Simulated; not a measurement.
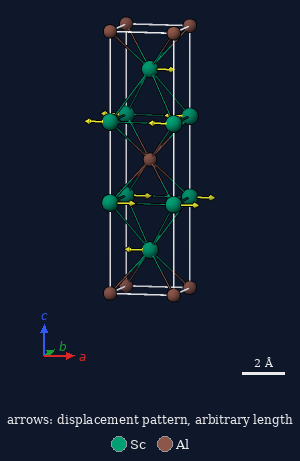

The lowest optical mode of crystalline Sc₂Al (a generated structure), space group I4/mmm (No. 139), at the zone centre. The yellow arrows are the displacements of the atoms (eigenvector over the root of the mass), of arbitrary overall length and sign. The picture is a ball-and-stick view of the conventional cell (2 times the calculation's cell), seen slightly off an axis. Lengths and directions refer to the drawn axes.

These are results of DFT PBE, scalar-relativistic, plane waves, PAW, not measurements. Settings: plane-wave cutoff 420 eV; k-point mesh 20 × 20 × 20; occupations fermi dirac; smearing width 0.15 eV; no spin polarisation.

The frequencies depend somewhat on the k-mesh and the smearing.

Q: Is this crystal at a minimum with respect to the drawn distortion?

A: Yes: this softest mode has a real frequency, and so have all others here. That speaks for this wave vector alone: the rest of the zone isn't judged here. This is the E_g mode (doubly degenerate; one member of the set is drawn) at 173 cm⁻¹, the lowest optical level, Raman-active by symmetry. The Al atoms stay at rest; atoms of one kind move against one another, with no net shift of their sublattice.

The PBE phonon run behind this took 13 min on one thread of AMD EPYC 9R45 (Zen 5), with a peak memory of 1.8 GiB. The command was `dft run input.yaml --threads 1 --pin off --max-ram 2560MiB --backend cpu --events-out ev --progress --plain --runs-dir out`. The host was shared with other jobs. The program was a development build.
